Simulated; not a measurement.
## Single-point calculation of HfTe2

The run: single-point calculation of HfTe2 (P-3m1, 3 atoms in the cell). Method and program: density functional or hybrid calculation with the settings of its input, plane waves.

The structure was built on a prototype by a generator. The geometry comes from this level: r2scan-rvv10.

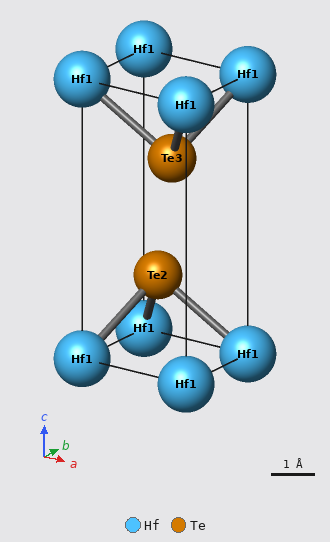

*The structure (ball-and-stick view of the cell of the calculation, seen slightly off an axis; atoms are numbered from 1 in the order of the input).*

The input
```yaml
crystal:
  lattice:
    - [3.974306541, 0.0, 0.0]
    - [-1.9871532705, 3.4418504269, 0.0]
    - [0.0, 0.0, 6.760078135]
  atoms:
    - { symbol: Hf, position: [0.0, 0.0, 0.0] }
    - { symbol: Te, position: [0.3333333333, 0.6666666667, 0.2580955092] }
    - { symbol: Te, position: [0.6666666667, 0.3333333333, 0.7419044908] }
kpoints:
  mp_grid: { grid: [6, 6, 2] }
hamiltonian:
  xc:
    exchange: pbe
    correlation: pbe
    exx: { coeff: -0.2, omega: 0.2078 }
scf:
  occupations: { method: fermi_dirac, width: 0.02 }
  n_extra_bands: 4
output:
  forces: true
  stress: true
  eigenvalues: true
```

Launch command:
```bash
dft run input.yaml --threads 4 --pin off --max-ram 3686MiB --backend cpu --events-out ev --progress --plain --runs-dir out
```

The program's output
```
Error: invalid value for `hamiltonian.xc.exx.coeff`: must be finite and in (0, 1]; got -0.2
```

Outcome

```tsv
quantity	value
outcome	refused by the program
space group (tolerance 0.01 Å)	P-3m1 (164)
hardware	4 threads of Arm Neoverse V2, 24 GiB of memory available, shared host
```

Diagnosis

Some settings of this run were drawn to be unusual or wrong. The program refused the input: “invalid value for `hamiltonian.xc.exx.coeff`: must be finite and in (0, 1]; got -0.2”

Run time: the run behind this (3 atoms in its input) lasted 0.01 s of wall time on 4 threads of Arm Neoverse V2. The machine was shared with other jobs. The program was a development build.
